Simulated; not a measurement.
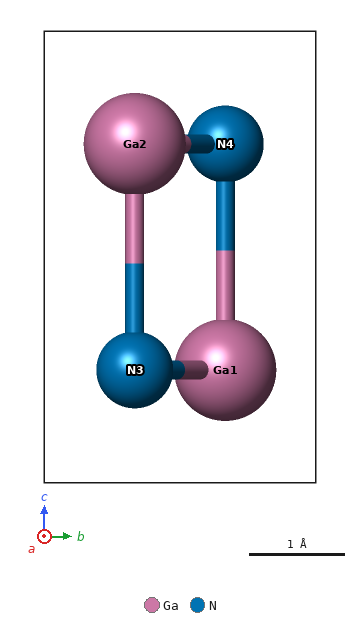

Figure 1. The input geometry (ball-and-stick view of the cell of the calculation, along the a axis; atoms are numbered from 1 in the order of the input).

# Run report: GaN, Wannier-function calculation

- system: GaN (P6₃/mmc, 4 atoms in the cell)
- method: maximally localised Wannier functions of r2SCAN bands, plane waves, PAW, no spin polarisation

The structure was built on a prototype by a generator. The geometry comes from this level: r2SCAN. It belongs to a series of runs on one base structure; here: anion p. Figures and captions count atoms from 1; the log counts them from 0 in places.

Input:
```yaml
crystal:
  lattice:
    - [3.3000346593, 0.0, 0.0]
    - [-1.6500173297, 2.8579138483, 0.0]
    - [0.0, 0.0, 4.7558752947]
  atoms:
    - { symbol: Ga, position: [0.3333333333, 0.6666666667, 0.25] }
    - { symbol: Ga, position: [0.6666666667, 0.3333333333, 0.75] }
    - { symbol: "N", position: [0.6666666667, 0.3333333333, 0.25] }
    - { symbol: "N", position: [0.3333333333, 0.6666666667, 0.75] }
kpoints:
  mp_grid: { grid: [9, 9, 4] }
  band_path:
    path:
      - [[0.0, 0.0, 0.0], [0.5, -4.646583843822e-17, 1.172874438409e-33], [0.3333333333333, 0.3333333333333, 1.093578496388e-33], [0.0, 0.0, 0.0], [-1.326338648621e-50, -1.569806903185e-51, 0.5], [0.5, -4.646583843822e-17, 0.5], [0.3333333333333, 0.3333333333333, 0.5], [-1.326338648621e-50, -1.569806903185e-51, 0.5]]
      - [[0.5, -4.646583843822e-17, 0.5], [0.5, -4.646583843822e-17, 1.172874438409e-33]]
      - [[0.3333333333333, 0.3333333333333, 0.5], [0.3333333333333, 0.3333333333333, 1.093578496388e-33]]
    npoints: 10
hamiltonian:
  xc: r2scan
scf:
  occupations: { method: fixed }
  n_extra_bands: 6
output:
  forces: false
  stress: false
  eigenvalues: true
  wannier:
    kmesh: [6, 6, 4]
    projections: [{ species: "N", l: p, shell: 2 }]
    minimise: true
    write_hr: true
    conv_tol: 1.0e-08
    max_iter: 3000
  write_density: true
  write_potential: true
  elf: true
  volumetric_format: npy
```

File wannier.win:
```
! dft wannier90 interface
! projections by site (counted from 0) and shell: 2 2P, 3 2P
! states of the run's bands (counted from 1): 13-18
! their least projectability: 0.7088
num_bands = 6
num_wann  = 6
num_iter  = 2000
conv_tol = 1e-8
conv_window = 5
guiding_centres = true
write_hr = true

begin unit_cell_cart
Ang
        3.300034659286764   2.8867601134134375e-11                      0.0
       -1.650017329668382       2.8579138482970285                      0.0
                      0.0                      0.0             4.7558752947
end unit_cell_cart

begin atoms_frac
Ga        0.3333333333333333       0.6666666666666666                     0.25
Ga        0.6666666666666666       0.3333333333333333                     0.75
N         0.6666666666666666       0.3333333333333333                     0.25
N         0.3333333333333333       0.6666666666666666                     0.75
end atoms_frac

mp_grid = 6 6 4
```

Launched with:
```bash
dft run input.yaml --threads 4 --pin off --max-ram 3686MiB --backend cpu --events-out ev --progress --plain --runs-dir out
```

What the program printed:
```
scf.n_extra_bands = 6 over 18 filled bands (N_el = 36.0): the run solves 24 bands
Engine: dft, x86_64-unknown-linux-gnu
Pseudopotentials: kind: paw
Pseudopotential: Ga, paw, valence charge 13, recommended cutoff 500 eV (meta_gga), Ga.paw
Pseudopotential: N, paw, valence charge 5, recommended cutoff 500 eV (meta_gga), N.paw
Functional definition: r2SCAN
  parameter k0 = 0.174
  parameter k1 = 0.065
  parameter a1 = 4.9479
  exchange = r2scan_x(k0 = k0, k1 = k1, a1 = a1)
  correlation = r2scan_c
Crystal: 4 atoms, lattice volume = 44.854 Å³
Basis set: ecut = 500 eV, 1145 PW (Γ), exchange–correlation on 100×100×144 points (64 copies of the dense FFT grid, shifted against one another)
Bands: 24, of which v1, the nominal top of the filled ones, is band 18 counted from 1 (17 counted from 0)
Symmetry: 24 space group operations
Space group: P63/mmc (ITA 194), of the structure as read, at distance tolerance 3.6e-5 Å
k-points: 36 of 324
Non-local potential: Ga, projectors of the file, l = 0: 2, l = 1: 2, l = 2: 3, l = 3: 1
Non-local potential: N, projectors of the file, l = 0: 2, l = 1: 2, l = 2: 1
PAW form: soft (Blöchl's): semilocal exchange-correlation on the pseudo side does not see the compensation charge
PAW frozen core: Ga, regenerated for the run's functional (the file was generated under x = pbe(κ = 0.804, μ = 0.2195149727645171), c = pbe(β = 0.06672455060314922))
PAW frozen core: N, regenerated for the run's functional (the file was generated under x = pbe(κ = 0.804, μ = 0.2195149727645171), c = pbe(β = 0.06672455060314922))
PAW one-centre angular grid: Ga, 590 points (default); XC on 160 Gauss nodes
PAW one-centre angular grid: N, 302 points (default); XC on 160 Gauss nodes
Initial density: superposition of atomic densities (neutral atoms: chi_scale 0, normalization atom), corrected by the library's trained network
Initial wavefunctions: pseudopotential atomic-orbital guess
Functional: x = r2scan, c = r2scan; τ floored in thin density (d = 2e-4 eV/Å³)
SCF iter   1: F=—  HF=-8351.717411 eV  |F-HF|=—  |Δ(HF+E_count)|=         —  Δρ=1.43e-2  dr2=4.28e-2  dr2_τ=2.05e-1  ethr=1.77e-3  ⟨swp⟩=4.6  Hψ=3127  notcnv=0  defer=125
preconditioner: auto → Resta (q_TF=auto, 2.630 Å⁻¹)  ε∞=4.2  [insulator: Δε(μ)=1.815 eV  Ē_g=18.719 eV  n_scr=20 (ndim 8)  ℏωp=33.3 eV  f_vac=0.014  ε∞_Penn≈4.2]
SCF iter   2: F=—  HF=-8351.780302 eV  |F-HF|=—  |Δ(HF+E_count)|=   6.29e-2  Δρ=6.85e-3  dr2=1.36e-2  dr2_τ=2.34e-4  ethr=1.19e-4  ⟨swp⟩=2.1  Hψ=1877  notcnv=0  defer=143
SCF iter   3: F=—  HF=-8351.779480 eV  |F-HF|=—  |Δ(HF+E_count)|=   8.22e-4  Δρ=3.77e-3  dr2=2.63e-3  dr2_τ=1.76e-4  ethr=3.77e-5  ⟨swp⟩=2.4  Hψ=1257  notcnv=0  defer=143
SCF iter   4: F=—  HF=-8351.779404 eV  |F-HF|=—  |Δ(HF+E_count)|=   7.56e-5  Δρ=4.97e-4  dr2=8.36e-5  dr2_τ=2.75e-5  ethr=7.31e-6  ⟨swp⟩=3.0  Hψ=1518  notcnv=0  defer=143
SCF iter   5: F=—  HF=-8351.779439 eV  |F-HF|=—  |Δ(HF+E_count)|=   3.47e-5  Δρ=1.69e-4  dr2=6.90e-6  dr2_τ=6.42e-7  ethr=2.32e-7  ⟨swp⟩=2.7  Hψ=1378  notcnv=0  defer=71
SCF iter   6: F=—  HF=-8351.779445 eV  |F-HF|=—  |Δ(HF+E_count)|=   6.61e-6  Δρ=2.48e-5  dr2=3.07e-7  dr2_τ=1.31e-8  ethr=1.92e-8  ⟨swp⟩=2.7  Hψ=1445  notcnv=0  defer=107
SCF iter   7: F=-8351.779445 eV  HF=-8351.779445 eV  |F-HF|=1.93e-8  |Δ(HF+E_count)|=   4.96e-8  Δρ=8.87e-6  dr2=3.79e-8  dr2_τ=1.81e-9  ethr=2.78e-10  ⟨swp⟩=7.7  Hψ=3763  notcnv=0
SCF 1 converged in 7 iterations: F = -8351.779445 eV  dr2 = 3.79e-8
  greatest PAW one-centre occupation: 0.995 electrons in one spin orbital (limit 2), on the Ga atom at site 1 (counted from 0), in its partial waves of l = 2
NSCF: frozen V_eff on 93 k-points
NSCF: frozen V_eff on 25 k-points
the Wannier pass solved 25 of the 144 points of its mesh, and has the states at the others by symmetry: states obtained by the crystal's operations at points that were solved too leave a residual of 2.17e-13 eV (read by the count's bands and the next), within 5.56e-6 eV
SCF converged after 7 iterations
Free energy (F): -8351.779445 eV
Harris-Foulkes:  -8351.779445 eV  (|F-HF|=1.93e-8)
Internal energy: -8351.779445 eV  (E = F + TS)
E sigma→0 (E₀):  -8351.779445 eV
Fermi energy:    10.324046 eV
--- Per-component energies (eV) ---
  E_band       = -23.699811
  E_kinetic    = 494.421970
  E_local      = -3867.475214  (includes V_loc(G=0)·N_el)
  E_nonlocal   = 954.240704
  E_hartree    = 1786.876150
  E_xc         = -243.089013
  E_vxc        = -286.483834  (∫ρ·V_xc dr)
  E_paw        = -4276.318458  (= ΣΔE_a)
  E_vpaw       = -907.687734  (= ΣTr[D̂ρ^β])
  E_aug_tail   = -0.000047  (compensation charges beyond the density's cutoff)
  E_vtau       = 15.531151  (kinetic-family band-sum trace: ∫τ·v_τ [+ j·A + Jᵃ·Aᵃ] dr)
  E_ewald      = -3199.070269
  E_core_change = -1.365269  (= ΣΔE_core)
  E_smearing   = -0.000000  (= −TS)
  E_closure    = 0.000000  (closes the sum)
  Σ components = -8351.779445   (vs F -8351.779445, Δ=0.00e0)
--- Band table (eV; the first three rows and the last of 36) ---
  k-point 0: bands = ["-7.2023", "-6.1984", "-4.3394", "-4.3394", "-4.3324", "-4.3324", "-4.1433", "-4.1433", "-4.0908", "-3.9927", "-3.9927", "-2.1620", "3.5999", "8.1856", "8.1856", "9.3852", "9.3852", "10.3240", "12.1908", "12.8996", "19.2684", "19.2684", "20.7509", "21.4108"]
  k-point 1: bands = ["-6.9880", "-6.2567", "-4.3550", "-4.3550", "-4.3454", "-4.3454", "-4.1054", "-4.1054", "-4.0427", "-4.0036", "-4.0036", "-2.8349", "4.7053", "8.3645", "8.3645", "8.8878", "9.2168", "9.2168", "13.3966", "13.5645", "19.2750", "19.2750", "19.9284", "20.6966"]
  k-point 2: bands = ["-6.5366", "-6.5366", "-4.3627", "-4.3627", "-4.3627", "-4.3627", "-4.0429", "-4.0429", "-4.0429", "-4.0429", "-3.7126", "-3.7126", "6.8068", "6.8068", "8.7954", "8.7954", "8.7954", "8.7954", "14.3816", "14.3816", "18.9276", "18.9276", "19.6911", "19.6911"]
  k-point 35: bands = ["-5.8195", "-5.8195", "-4.3246", "-4.3246", "-4.1266", "-4.1266", "-4.1133", "-4.1133", "-4.0739", "-4.0739", "-2.4471", "-2.4471", "3.1162", "3.1162", "5.0220", "5.0220", "9.7213", "9.7213", "16.5000", "16.5000", "18.4556", "18.4556", "19.1896", "19.1896"]
Wannier search: line search 1 of at most 3000: gauge-dependent spread (as the search counts it) 0.1601595 Å², largest recent change 1.0e-2 Å² and fall left 2.3e-6 Å² against conv_tol 1.0e-8 Å², 0 stops escaped
```

File v_z.tsv:
```
# z_ang	v_es[eV]	v_tot[eV]
# format = dft-planar-average/11
# xc	r2scan
# density_cutoff_ev	2000
# datasets	Ga=:simpson_from_first_knot:soft:shift=0	N=:simpson_from_first_knot:soft:shift=0
# lattice	3.300034659	0.000000000	0.000000000
# lattice	-1.650017330	2.857913848	0.000000000
# lattice	0.000000000	0.000000000	4.755875295
# sites	4
# site	31	-0.000000000	1.905275899	1.188968824
# site	31	1.650017330	0.952637949	3.566906471
# site	7	1.650017330	0.952637949	1.188968824
# site	7	-0.000000000	1.905275899	3.566906471
0.000000	1.185932e1	3.870586e0
0.132108	1.163245e1	3.386295e0
0.264215	1.083686e1	1.950488e0
0.396323	9.423612e0	-3.848755e-1
0.528431	7.374567e0	-3.644125e0
0.660538	4.787237e0	-7.434698e0
0.792646	2.066762e0	-1.128392e1
0.924754	-3.326294e-1	-1.446292e1
1.056861	-1.971861e0	-1.643271e1
1.188969	-2.551473e0	-1.715964e1
1.321076	-1.971861e0	-1.643271e1
1.453184	-3.326294e-1	-1.446292e1
1.585292	2.066762e0	-1.128392e1
1.717399	4.787237e0	-7.434698e0
1.849507	7.374567e0	-3.644125e0
1.981615	9.423612e0	-3.848755e-1
2.113722	1.083686e1	1.950488e0
2.245830	1.163245e1	3.386295e0
2.377938	1.185932e1	3.870586e0
2.510045	1.163245e1	3.386295e0
2.642153	1.083686e1	1.950488e0
2.774261	9.423612e0	-3.848755e-1
2.906368	7.374567e0	-3.644125e0
3.038476	4.787237e0	-7.434698e0
3.170584	2.066762e0	-1.128392e1
3.302691	-3.326294e-1	-1.446292e1
3.434799	-1.971861e0	-1.643271e1
3.566906	-2.551473e0	-1.715964e1
3.699014	-1.971861e0	-1.643271e1
3.831122	-3.326294e-1	-1.446292e1
3.963229	2.066762e0	-1.128392e1
4.095337	4.787237e0	-7.434698e0
4.227445	7.374567e0	-3.644125e0
4.359552	9.423612e0	-3.848755e-1
4.491660	1.083686e1	1.950488e0
4.623768	1.163245e1	3.386295e0
```

File wannier.spreads.toml:
```
omega_i_ang2 = 9.447686718737067
omega_d_ang2 = 0.00649125337935999
omega_od_ang2 = 0.15365969659601483
omega_total_ang2 = 9.607837668712442
least_projectability = 0.7088130980389508
b_vectors_match_mmn = true
n_iter = 26
converged = true
rejected_fitted_steps = 3

[[wannier]]
r = [1.733788145221857, 0.8708619177518764, 1.1889688236730758]
spread = 1.5929901266148265

[[wannier]]
r = [0.08377067245536758, 1.987052083684109, 3.566906471031805]
spread = 1.5929901271807552

[[wannier]]
r = [-0.0863429888833604, 1.8234016845844578, 3.5669064710077407]
spread = 1.5932247554475651

[[wannier]]
r = [1.5636741980054758, 1.0345120196411324, 1.1889688236811031]
spread = 1.5932247560139032

[[wannier]]
r = [0.000015286568945693044, 1.9052761211290234, 3.5669064710236653]
spread = 1.6177039517218539

[[wannier]]
r = [1.650032616228233, 0.9526377271514086, 1.188968823685878]
spread = 1.6177039517339438

[[curvature_check]]
after_line_search = 7
omega_tilde_before_ang2 = 0.16015222855508454
krylov_steps = 21
lowest_ritz_value_ang2 = -8.027707843035518e-6
residual_ang2 = 2.0049736152567802e-15
settled = true
first_negative_step = 6
curvature_along_ang2 = -8.027707843035518e-6
angle_rad = 0.05954689171091816
omega_tilde_after_ang2 = 0.16015219204890943
outcome = "escaped"

[[curvature_check]]
after_line_search = 26
omega_tilde_before_ang2 = 0.16015094997537482
krylov_steps = 21
lowest_ritz_value_ang2 = 3.161473381701876e-7
residual_ang2 = 1.968040632766344e-15
settled = true
outcome = "no-negative-curvature"
```

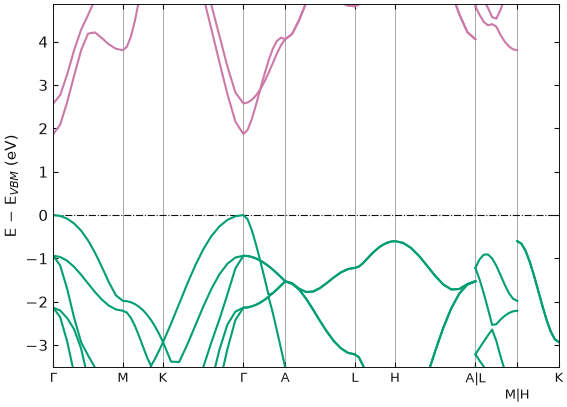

Figure 2. Band structure along Γ–M–K–Γ–A–L–H–A|L–M|H–K, with energies from the valence-band top. There is a gap of 1.87 eV on this path, direct, at Γ.

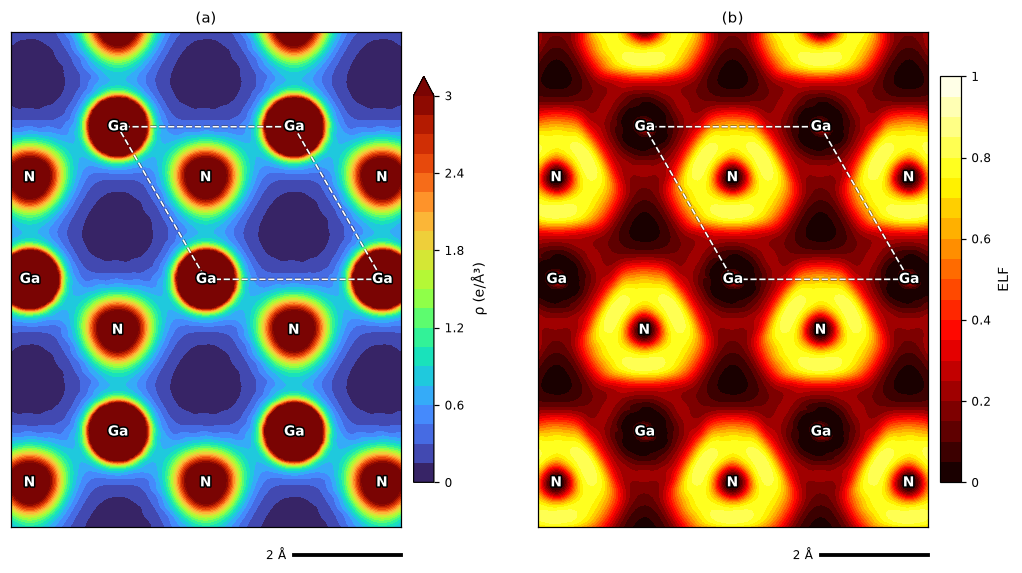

Figure 3. (a) valence electron density; (b) electron localisation function on the (001) plane of the conventional cell. Atoms in the plane: Ga and N. Ga–N (1.91 Å): ρ is about 0.8 e/Å³ halfway; the ELF is about 0.50 at the midpoint. Away from the nuclei the density in this plane falls to 0.05 e/Å³ at its lowest. The plotted fields are those of the smooth pseudo-waves, so they aren't physical inside the PAW spheres.

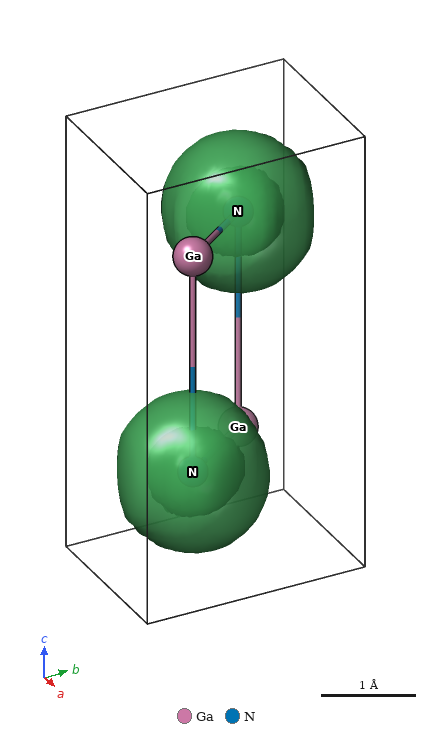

Figure 4. Isosurface of the electron localisation function at 0.75 (green), seen slightly off an axis. Only the valence region is drawn (cores and ρ < 0.01 e/Å³ removed). Sticks mark near contacts. The outline is the cell set on symmetry axes. Profiles from the grid: Ga–N (1.91 Å): the ELF is about 0.50 at the midpoint.

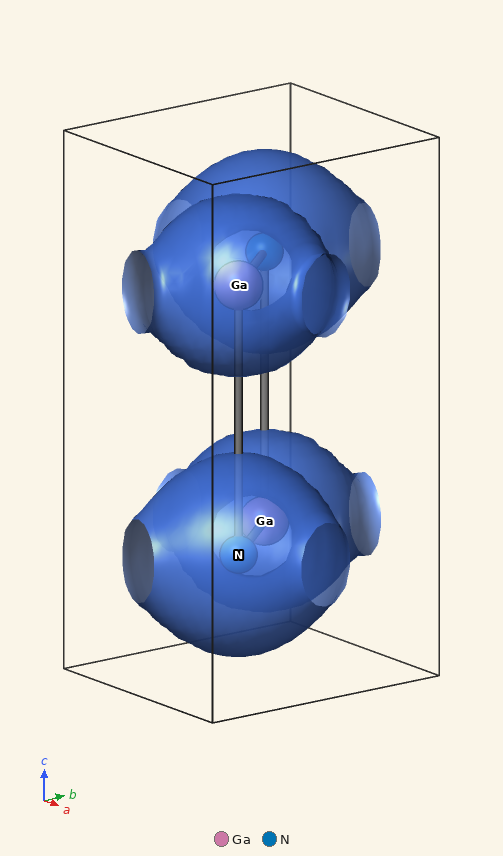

Figure 5. Isosurface of the valence charge density (pseudo) at 0.6 e/Å³ (blue), seen slightly off an axis. Sticks mark near contacts. The outline is the cell set on symmetry axes. At this value the density is joined into sheets; it holds about 80 % of the electrons treated as valence (semicore included). On the grid the lowest density along these lines, outside the cores, is 0.78 e/Å³ (Ga–N, 1.91 Å).

Results in brief:

```csv
quantity,value
outcome,converged
space group (tolerance 0.01 Å),P6₃/mmc (194)
electrons treated,36
free energy,−8351.7794 eV
total spread of the Wannier functions,9.608 Å²
Fermi energy,10.324 eV
gap on the k-point mesh,1.87 eV
hardware,"4 threads of Intel Xeon @ 2.50GHz (Skylake/Cascade Lake), 189 GiB of memory available, shared host"
wall time,6.6 s (CPU time 22 s)
peak memory,0.46 GiB
```
